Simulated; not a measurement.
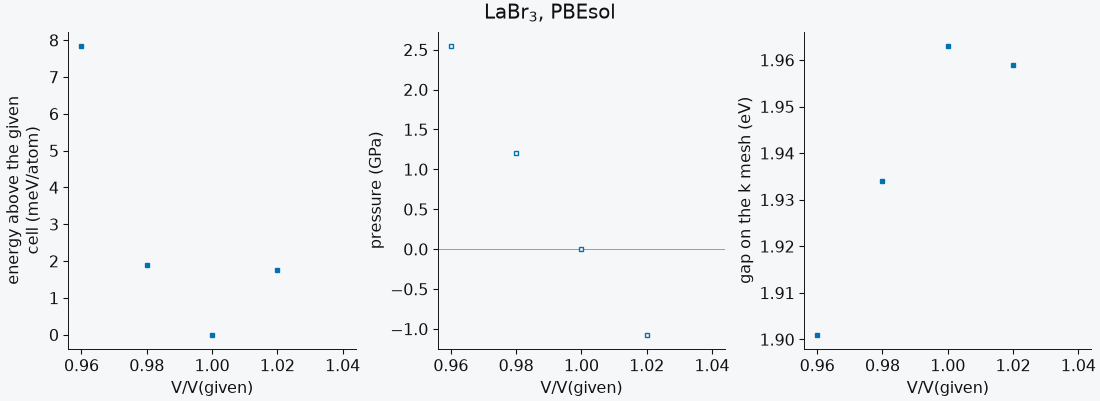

The plot gives the computed energy above the given cell, pressure and gap on the k mesh against V/V(given) for LaBr₃, space group Fm-3m (No. 225) (cell built by us, not taken from a database).

Starting cell:
```cif
data_structure
_symmetry_space_group_name_H-M 'P 1'
_symmetry_Int_Tables_number 1
_cell_length_a 5.2525
_cell_length_b 5.2525
_cell_length_c 5.2525
_cell_angle_alpha 60.000
_cell_angle_beta 60.000
_cell_angle_gamma 60.000
_cell_volume 102.47
loop_
_atom_site_label
_atom_site_type_symbol
_atom_site_fract_x
_atom_site_fract_y
_atom_site_fract_z
_atom_site_occupancy
La1 La 0.00000 0.00000 0.00000 1
Br1 Br 0.50000 0.50000 0.50000 1
Br2 Br 0.25000 0.25000 0.25000 1
Br3 Br 0.75000 0.75000 0.75000 1
```

How it was computed, with an electronic-structure code: plane-wave density functional theory, PAW datasets, Gaussian smearing 0.05 eV: equation of state, the given cell scaled in volume with shape and atoms relaxed at each volume (as far as symmetry leaves them free); third-order Birch-Murnaghan fit. Level: PBEsol, no spin polarisation.

PAW set soft_2; wave cutoff 420 eV; k mesh 8×8×8; symmetry use detected.

V(given) is 25.62 Å³/atom.

The point at V/V(given) 1.04 is left out of the plot. What does the calculation give there?

| V/V(given) | energy above the given cell (meV/atom) | pressure (GPa) | gap on the k mesh (eV) |
| --- | --- | --- | --- |
| 1.04 | 6.74 | −2.033 | 1.890 |

Caveats: the elastic constants find this structure unstable.

Timing: 5 of the runs behind this (PBEsol single point; inputs of 4 atoms) needed 0.83 to 2.3 s of wall time each (median 0.85 s), on 4 threads (processor not recorded). The program was a development build.
